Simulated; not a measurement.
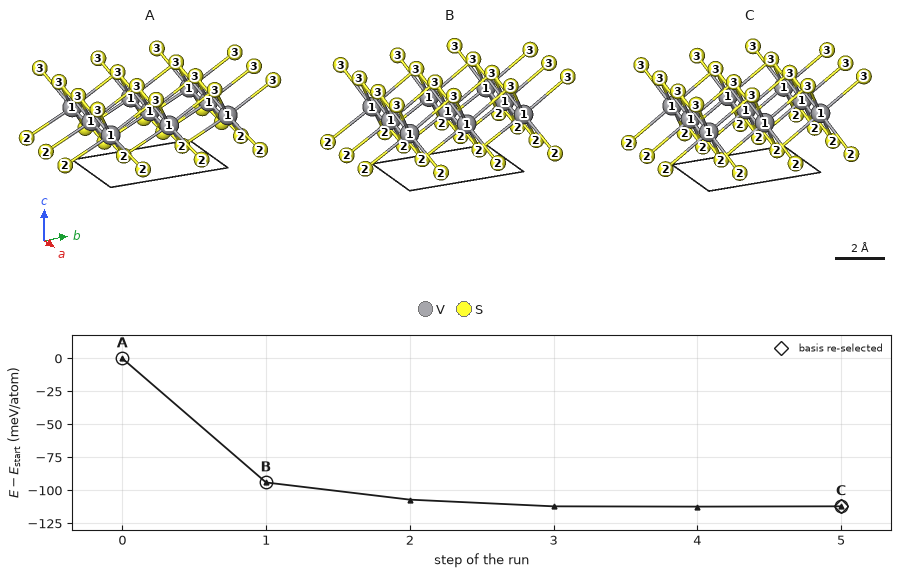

Frames of a relaxation of a free-standing layer of VS$_{2}$ (a generated structure, set up in P3m1) (coarse preliminary run), marked on the history of the run. The picture is a ball-and-stick view of the 2 × 2 repeat of the cell, outlined in the plane, without the vacuum, seen slightly off an axis.

Level of theory: DFT PBE, scalar-relativistic, plane waves, PAW. Set-up: plane-wave cutoff 420 eV; k-point mesh 6 × 6 × 1; occupations gaussian; smearing width 0.1 eV; collinear spin; cell and atoms relaxed; force threshold 0.04 eV/Å; at most 70 steps.

Question: What happens along the run?

Answer: Over 4 accepted moves (5 points after the start) the energy falls by 112 meV per atom. The largest force component goes from 2.1 to 0.033 eV/Å. The SCF was repeated once at an unchanged geometry on a basis and grid sized afresh for the cell, which shifted the energy by 0.2 meV per atom at most. The largest move relative to the cell and the layer's centre is that of S2, 0.21 Å along the normal (−c). Largest moves by element: S 0.21 Å, V 0.07 Å. In the plane the drawn cell goes a 6.692 → 6.377 Å (−4.7 %), b 6.692 → 6.377 Å (−4.7 %). Some distances before and after: V1–S2 2.270 → 2.358 Å, V1–S3 2.387 → 2.355 Å. Bond angles that change, for instance: V1–S2–V1 95.0° → 85.1°, S2–V1–S2 95.0° → 85.1°, S2–V1–S3 87.9° → 94.8°. The program noted that it reset the height of the cell. The run took 2.2 min on 1 thread of Arm Neoverse N1 (shared host), peak memory 0.46 GiB. From step 0 to 1: S2 moves most (0.17 Å), energy −93.9 meV per atom. From step 1 to 5: V and S atoms move most (0.04 Å), energy −18.1 meV per atom.

```json
{"step": "0", "E − E(0), meV/atom": "0.00", "largest force component, eV/Å": "2.1330", "note": ""}
{"step": "1", "E − E(0), meV/atom": "-93.95", "largest force component, eV/Å": "0.9700", "note": ""}
{"step": "2", "E − E(0), meV/atom": "-106.97", "largest force component, eV/Å": "0.5048", "note": ""}
{"step": "3", "E − E(0), meV/atom": "-112.03", "largest force component, eV/Å": "0.0791", "note": ""}
{"step": "4", "E − E(0), meV/atom": "-112.25", "largest force component, eV/Å": "0.0327", "note": ""}
{"step": "5", "E − E(0), meV/atom": "-112.01", "largest force component, eV/Å": "0.0327", "note": "same geometry, new basis"}
```
